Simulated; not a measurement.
# Conductance against length: (CH2)3 chain with direct metal-carbon ends, between Au (111) faces with adatoms, and longer members

Aim: the decay constant of the conductance with molecular length.

Main program and level: unnamed code; DFT PBE, plane waves, PAW; relaxation of a junction, electrodes held but for their tips, in the first sound run; inputs show where later runs differ.

**1. The structure**

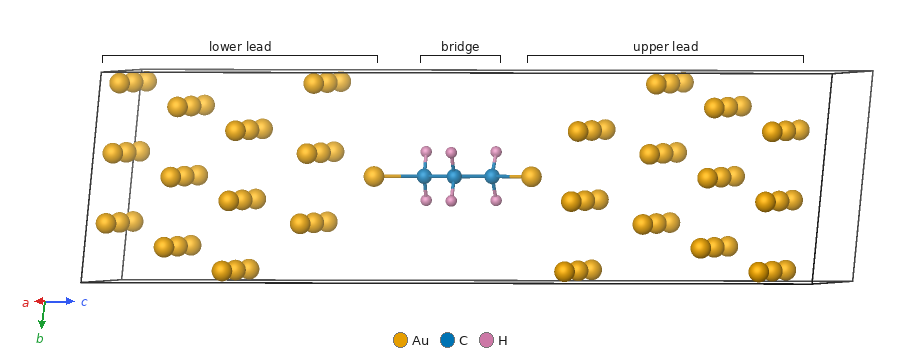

The cell as given, from the side, with the c axis across the page (gold orange, carbon blue, hydrogen pink).

The cell holds 83 atoms: 74 Au, 3 C and 6 H. Cell: a = 8.825 Å, b = 8.825 Å, c = 27.123 Å, α = 90.0°, β = 90.0°, γ = 60.0°. Electrodes: Au (111) 3x3 face with an adatom; the apex atoms were set 5.843 Å apart; the free molecule is CCC. Regions: lower lead, 37 atoms (37 Au); bridge, 9 atoms (3 C and 6 H); upper lead, 37 atoms (37 Au). The structure is stacked along c, and the current runs across the ab planes.

**2. Relaxing the junction, 83 atoms, molecule alkane C3, direct metal-carbon ends, units 3**

The bridge and the electrodes' tips relax, while 72 atoms stay at the lead's spacing, so that the ends still repeat as a lead.

Contents of input.yaml:

```yaml
crystal:
  lattice:
    - [8.8246926292, 0.0, 0.0]
    - [4.4123463146, 7.6424079975, 0.0]
    - [0.0, 0.0, 27.1226739329]
  atoms:
    - { symbol: Au, position: [0.722222222, 0.722222222, 0.0] }
    - { symbol: Au, position: [0.722222222, 0.055555556, 0.0] }
    - { symbol: Au, position: [0.722222222, 0.388888889, 0.0] }
    - { symbol: Au, position: [0.055555556, 0.722222222, 0.0] }
    - { symbol: Au, position: [0.055555556, 0.055555556, 0.0] }
    - { symbol: Au, position: [0.055555556, 0.388888889, 0.0] }
    - { symbol: Au, position: [0.388888889, 0.722222222, 0.0] }
    - { symbol: Au, position: [0.388888889, 0.055555556, 0.0] }
    - { symbol: Au, position: [0.388888889, 0.388888889, 0.0] }
    - { symbol: Au, position: [0.833333333, 0.833333333, 0.088552372] }
    - { symbol: Au, position: [0.833333333, 0.166666667, 0.088552372] }
    - { symbol: Au, position: [0.833333333, 0.5, 0.088552372] }
    - { symbol: Au, position: [0.166666667, 0.833333333, 0.088552372] }
    - { symbol: Au, position: [0.166666667, 0.166666667, 0.088552372] }
    - { symbol: Au, position: [0.166666667, 0.5, 0.088552372] }
    - { symbol: Au, position: [0.5, 0.833333333, 0.088552372] }
    - { symbol: Au, position: [0.5, 0.166666667, 0.088552372] }
    - { symbol: Au, position: [0.5, 0.5, 0.088552372] }
    - { symbol: Au, position: [0.944444444, 0.944444444, 0.177104745] }
    - { symbol: Au, position: [0.944444444, 0.277777778, 0.177104745] }
    - { symbol: Au, position: [0.944444444, 0.611111111, 0.177104745] }
    - { symbol: Au, position: [0.277777778, 0.944444444, 0.177104745] }
    - { symbol: Au, position: [0.277777778, 0.277777778, 0.177104745] }
    - { symbol: Au, position: [0.277777778, 0.611111111, 0.177104745] }
    - { symbol: Au, position: [0.611111111, 0.944444444, 0.177104745] }
    - { symbol: Au, position: [0.611111111, 0.277777778, 0.177104745] }
    - { symbol: Au, position: [0.611111111, 0.611111111, 0.177104745] }
    - { symbol: Au, position: [0.055555556, 0.055555556, 0.265657117] }
    - { symbol: Au, position: [0.055555556, 0.388888889, 0.265657117] }
    - { symbol: Au, position: [0.055555556, 0.722222222, 0.265657117] }
    - { symbol: Au, position: [0.388888889, 0.055555556, 0.265657117] }
    - { symbol: Au, position: [0.388888889, 0.388888889, 0.265657117] }
    - { symbol: Au, position: [0.388888889, 0.722222222, 0.265657117] }
    - { symbol: Au, position: [0.722222222, 0.055555556, 0.265657117] }
    - { symbol: Au, position: [0.722222222, 0.388888889, 0.265657117] }
    - { symbol: Au, position: [0.722222222, 0.722222222, 0.265657117] }
    - { symbol: Au, position: [0.5, 0.5, 0.348010823] }
    - { symbol: C, position: [0.36520263, 0.500000683, 0.409377111] }
    - { symbol: C, position: [0.46190272, 0.500000529, 0.455723787] }
    - { symbol: C, position: [0.365202602, 0.500000826, 0.502070507] }
    - { symbol: H, position: [0.350723101, 0.383906202, 0.407912328] }
    - { symbol: H, position: [0.234628998, 0.616095532, 0.407912276] }
    - { symbol: H, position: [0.477763326, 0.615463317, 0.455723784] }
    - { symbol: H, position: [0.593225928, 0.384537532, 0.455723825] }
    - { symbol: H, position: [0.35072289, 0.383906432, 0.503535237] }
    - { symbol: H, position: [0.234629094, 0.616095738, 0.503535314] }
    - { symbol: Au, position: [0.5, 0.5, 0.563436805] }
    - { symbol: Au, position: [0.277777778, 0.277777778, 0.645790511] }
    - { symbol: Au, position: [0.277777778, 0.611111111, 0.645790511] }
    - { symbol: Au, position: [0.277777778, 0.944444444, 0.645790511] }
    - { symbol: Au, position: [0.611111111, 0.277777778, 0.645790511] }
    - { symbol: Au, position: [0.611111111, 0.611111111, 0.645790511] }
    - { symbol: Au, position: [0.611111111, 0.944444444, 0.645790511] }
    - { symbol: Au, position: [0.944444444, 0.277777778, 0.645790511] }
    - { symbol: Au, position: [0.944444444, 0.611111111, 0.645790511] }
    - { symbol: Au, position: [0.944444444, 0.944444444, 0.645790511] }
    - { symbol: Au, position: [0.388888889, 0.388888889, 0.734342883] }
    - { symbol: Au, position: [0.388888889, 0.722222222, 0.734342883] }
    - { symbol: Au, position: [0.388888889, 0.055555556, 0.734342883] }
    - { symbol: Au, position: [0.722222222, 0.388888889, 0.734342883] }
    - { symbol: Au, position: [0.722222222, 0.722222222, 0.734342883] }
    - { symbol: Au, position: [0.722222222, 0.055555556, 0.734342883] }
    - { symbol: Au, position: [0.055555556, 0.388888889, 0.734342883] }
    - { symbol: Au, position: [0.055555556, 0.722222222, 0.734342883] }
    - { symbol: Au, position: [0.055555556, 0.055555556, 0.734342883] }
    - { symbol: Au, position: [0.5, 0.5, 0.822895255] }
    - { symbol: Au, position: [0.5, 0.833333333, 0.822895255] }
    - { symbol: Au, position: [0.5, 0.166666667, 0.822895255] }
    - { symbol: Au, position: [0.833333333, 0.5, 0.822895255] }
    - { symbol: Au, position: [0.833333333, 0.833333333, 0.822895255] }
    - { symbol: Au, position: [0.833333333, 0.166666667, 0.822895255] }
    - { symbol: Au, position: [0.166666667, 0.5, 0.822895255] }
    - { symbol: Au, position: [0.166666667, 0.833333333, 0.822895255] }
    - { symbol: Au, position: [0.166666667, 0.166666667, 0.822895255] }
    - { symbol: Au, position: [0.611111111, 0.611111111, 0.911447628] }
    - { symbol: Au, position: [0.611111111, 0.944444444, 0.911447628] }
    - { symbol: Au, position: [0.611111111, 0.277777778, 0.911447628] }
    - { symbol: Au, position: [0.944444444, 0.611111111, 0.911447628] }
    - { symbol: Au, position: [0.944444444, 0.944444444, 0.911447628] }
    - { symbol: Au, position: [0.944444444, 0.277777778, 0.911447628] }
    - { symbol: Au, position: [0.277777778, 0.611111111, 0.911447628] }
    - { symbol: Au, position: [0.277777778, 0.944444444, 0.911447628] }
    - { symbol: Au, position: [0.277777778, 0.277777778, 0.911447628] }
kpoints:
  mp_grid: { grid: [2, 2, 1] }
scf:
  occupations: { method: fermi_dirac, width: 0.1 }
hamiltonian:
  xc: pbe
relax:
  constraints:
    - { sites: [0, 1, 2, 3, 4, 5, 6, 7, 8, 9, 10, 11, 12, 13, 14, 15, 16, 17, 18, 19, 20, 21, 22, 23, 24, 25, 26, 27, 28, 29, 30, 31, 32, 33, 34, 35, 47, 48, 49, 50, 51, 52, 53, 54, 55, 56, 57, 58, 59, 60, 61, 62, 63, 64, 65, 66, 67, 68, 69, 70, 71, 72, 73, 74, 75, 76, 77, 78, 79, 80, 81, 82] }
  f_tol: 0.05
  max_steps: 35
```

Command:

```console
dft run input.yaml --threads 16 --pin off --max-ram 61440MiB --backend cuda --events-out ev --progress --plain --runs-dir out --max-vram 78GiB
```

Numbers of over 12 decimals in the logs are rounded to 6 here.

The log of the run:

```text
Warning: the atoms were moved onto the symmetric positions of the space group found under crystal.symmetry.tolerance 1.0e-5 (fractional; no operation is sought that the atoms, as they stand in a round, miss by more than twice it, and no atom is moved by as much as it), and the run uses the moved positions. Before a round's move an operation carried an atom to 1.52e-5 Å from where it should land, the largest such dist [...]
[...]
SCF 1 converged in 6 iterations: F = -973889.837910 eV  dr2 = 5.72e-5
[...]
relax step   1: F+E_penalty+E_count = -973889.83790971 eV  Δ(F+E_penalty+E_count) = +0.000e0 eV  max|allowed force component| = 8.134e-1 eV/Å  Δτ_max = 0.0000 Å  (6 SCF iters, dr2 threshold 6.25e-5 eV, accepted)
[...]
SCF 2 converged in 5 iterations: F = -973889.925324 eV  dr2 = 2.41e-5
[...]
relax step   2: F+E_penalty+E_count = -973889.92532376 eV  Δ(F+E_penalty+E_count) = -8.741e-2 eV  max|allowed force component| = 2.712e-1 eV/Å  Δτ_max = 0.0903 Å  (5 SCF iters, dr2 threshold 4.13e-5 eV, accepted)
[...]
SCF 3 converged in 5 iterations: F = -973889.938503 eV  dr2 = 3.94e-6
relax step   3: F+E_penalty+E_count = -973889.93850267 eV  Δ(F+E_penalty+E_count) = -1.318e-2 eV  max|allowed force component| = 1.011e-1 eV/Å  Δτ_max = 0.0743 Å  (5 SCF iters, dr2 threshold 4.60e-6 eV, accepted)
[...]
SCF 4 converged in 7 iterations: F = -973889.940613 eV  dr2 = 5.70e-9
relax step   4: F+E_penalty+E_count = -973889.94061329 eV  Δ(F+E_penalty+E_count) = -2.111e-3 eV  max|allowed force component| = 4.426e-2 eV/Å  Δτ_max = 0.0389 Å  (7 SCF iters, accepted)
SCF converged after 7 iterations
[...]
- { symbol: Au, position: [0.277778, 0.944444, 0.177105] }
    - { symbol: Au, position: [0.277778, 0.277778, 0.177105] }
    - { symbol: Au, position: [0.277778, 0.611111, 0.177105] }
    - { symbol: Au, position: [0.611111, 0.944444, 0.177105] }
    - { symbol: Au, position: [0.611111111, 0.277778, 0.177105] }
    - { symbol: Au, position: [0.611111111, 0.611111, 0.177105] }
    - { symbol: Au, position: [0.055556, 0.055556, 0.265657115] }
    - { symbol: Au, position: [0.055556, 0.388888889, 0.265657115] }
    - { symbol: Au, position: [0.055556, 0.722222, 0.265657115] }
    - { symbol: Au, position: [0.3888888885, 0.055556, 0.265657115] }
    - { symbol: Au, position: [0.388889, 0.388888889, 0.265657115] }
    - { symbol: Au, position: [0.388889, 0.722222, 0.265657115] }
    - { symbol: Au, position: [0.722222, 0.055556, 0.265657115] }
    - { symbol: Au, position: [0.722222, 0.388888889, 0.265657115] }
    - { symbol: Au, position: [0.722222, 0.722222, 0.265657115] }
    - { symbol: Au, position: [0.499268, 0.497019, 0.345687] }
    - { symbol: C, position: [0.377912, 0.499496, 0.411566] }
    - { symbol: C, position: [0.484675, 0.5, 0.455723812] }
    - { symbol: C, position: [0.377408, 0.500504, 0.499882] }
    - { symbol: H, position: [0.364012, 0.382474, 0.410554] }
    - { symbol: H, position: [0.247531, 0.617147, 0.410073] }
    - { symbol: H, position: [0.499620, 0.616116, 0.455593] }
    - { symbol: H, position: [0.615737, 0.383884, 0.455855] }
    - { symbol: H, position: [0.364678, 0.382853, 0.501375] }
    - { symbol: H, position: [0.246485, 0.617526, 0.500894] }
    - { symbol: Au, position: [0.496286, 0.502981, 0.565760] }
    - { symbol: Au, position: [0.277778, 0.277778, 0.645790509] }
    - { symbol: Au, position: [0.277778, 0.611111, 0.645790509] }
    - { symbol: Au, position: [0.277778, 0.944444, 0.645790509] }
    - { symbol: Au, position: [0.611111111, 0.277778, 0.645790509] }
    - { symbol: Au, position: [0.611111111, 0.611111, 0.645790509] }
    - { symbol: Au, position: [0.611111, 0.944444, 0.645790509] }
    - { symbol: Au, position: [0.944444, 0.277778, 0.645790509] }
    - { symbol: Au, position: [0.9444444445, 0.611111, 0.645790509] }
    - { symbol: Au, position: [0.9444444445, 0.944444, 0.645790509] }
    - { symbol: Au, position: [0.388889, 0.388888889, 0.734343] }
    - { symbol: Au, position: [0.388889, 0.722222, 0.734343] }
    - { symbol: Au, position: [0.3888888885, 0.055556, 0.734343] }
    - { symbol: Au, position: [0.722222, 0.388888889, 0.734343] }
    - { symbol: Au, position: [0.722222, 0.722222, 0.734343] }
    - { symbol: Au, position: [0.722222, 0.055556, 0.734343] }
    - { symbol: Au, position: [0.055556, 0.388888889, 0.734343] }
    - { symbol: Au, position: [0.055556, 0.722222, 0.734343] }
    - { symbol: Au, position: [0.055556, 0.055556, 0.734343] }
    - { symbol: Au, position: [0.5, 0.5, 0.8228952535] }
    - { symbol: Au, position: [0.500000, 0.833333, 0.8228952535] }
    - { symbol: Au, position: [0.500000, 0.166666667, 0.8228952535] }
    - { symbol: Au, position: [0.833333, 0.5, 0.8228952535] }
    - { symbol: Au, position: [0.833333, 0.833333, 0.8228952535] }
    - { symbol: Au, position: [0.833333, 0.166666667, 0.8228952535] }
    - { symbol: Au, position: [0.166667, 0.5, 0.8228952535] }
    - { symbol: Au, position: [0.166667, 0.833333, 0.8228952535] }
    - { symbol: Au, position: [0.166667, 0.166666667, 0.8228952535] }
    - { symbol: Au, position: [0.611111111, 0.611111, 0.911447626] }
    - { symbol: Au, position: [0.611111, 0.944444, 0.911447626] }
    - { symbol: Au, position: [0.611111111, 0.277778, 0.911447626] }
    - { symbol: Au, position: [0.9444444445, 0.611111, 0.911447626] }
    - { symbol: Au, position: [0.9444444445, 0.944444, 0.911447626] }
    - { symbol: Au, position: [0.944444, 0.277778, 0.911447626] }
    - { symbol: Au, position: [0.277778, 0.611111, 0.911447626] }
    - { symbol: Au, position: [0.277778, 0.944444, 0.911447626] }
    - { symbol: Au, position: [0.277778, 0.277778, 0.911447626] }
```

Wall time 5.3 s (1 × NVIDIA GB200 with 16 threads of Arm Neoverse V2, shared host); peak memory 1.7 GiB.

Relaxation path:

```tsv
step	energy less that of the first step (eV)	largest force component (eV/Å)
1	0.0000	0.8134
2	-0.0874	0.2712
3	-0.1006	0.1011
4	-0.1027	0.0443
```

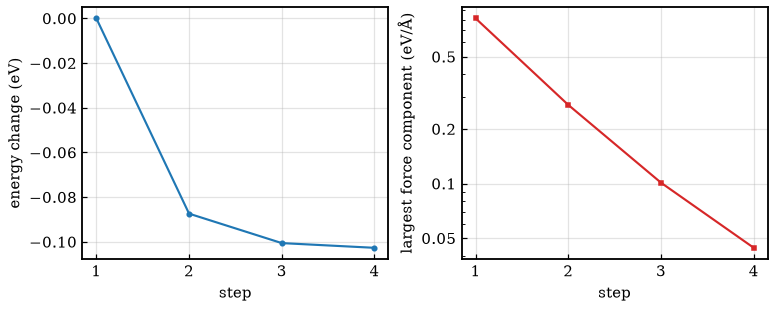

Energy and largest force along the relaxation.

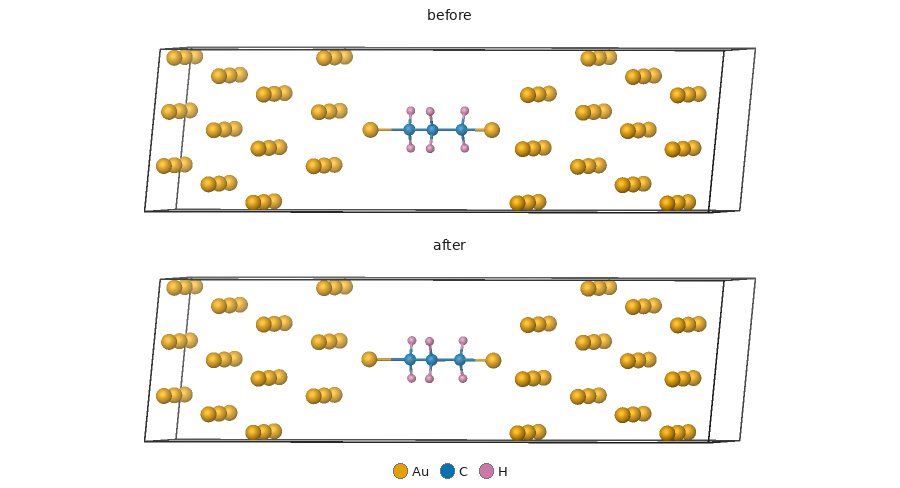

Before and after, at one scale.

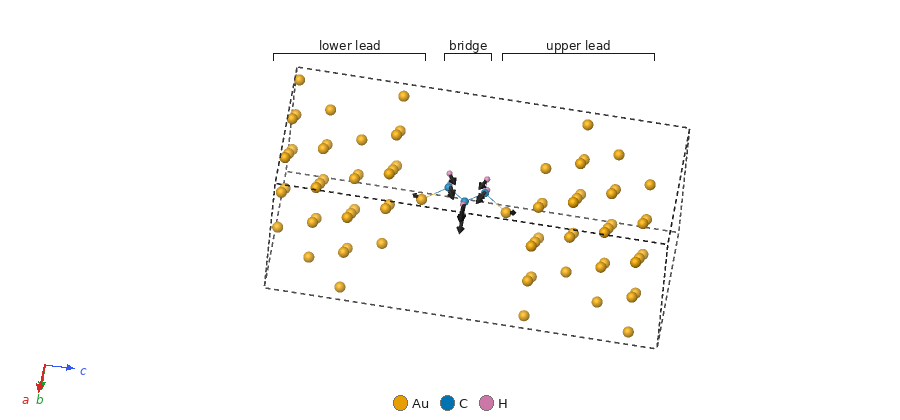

Displacements in the relaxation, exaggerated; the longest in the cell stands for 0.20 Å.

The atoms that moved most (Å):

```tsv
atom	dx	dy	dz	length
C39	0.201	0.000	0.000	0.201
H44	0.196	-0.005	0.004	0.196
H43	0.196	0.005	-0.004	0.196
H41	0.111	-0.011	0.072	0.133
H46	0.111	0.011	-0.072	0.133
H45	0.118	-0.008	-0.059	0.132
H42	0.118	0.008	0.059	0.132
C38	0.110	-0.004	0.059	0.125
```

Numbers from this step:

| Item | Value |
| --- | --- |
| energy at zero smearing | -973889.3110 eV |

The largest force component on a free atom ends at 0.044 eV/Å, under the limit of 0.05. The apex atoms end 5.97 Å apart, and their nearest bridge atoms lie at 2.08 Å (Au–C) and 2.08 Å (Au–C).

(Part 1 of 4 ends here.)

[Logs are printed without paths, hosts, clocks, repeated set-up lines and the standing remarks that a program may print on its own settings, such as how far it seeks lower states.]

[Hosts, paths, dates, database ids (printed as entryN), source tags and the programs' standing remarks are cut or masked in the printed files.]
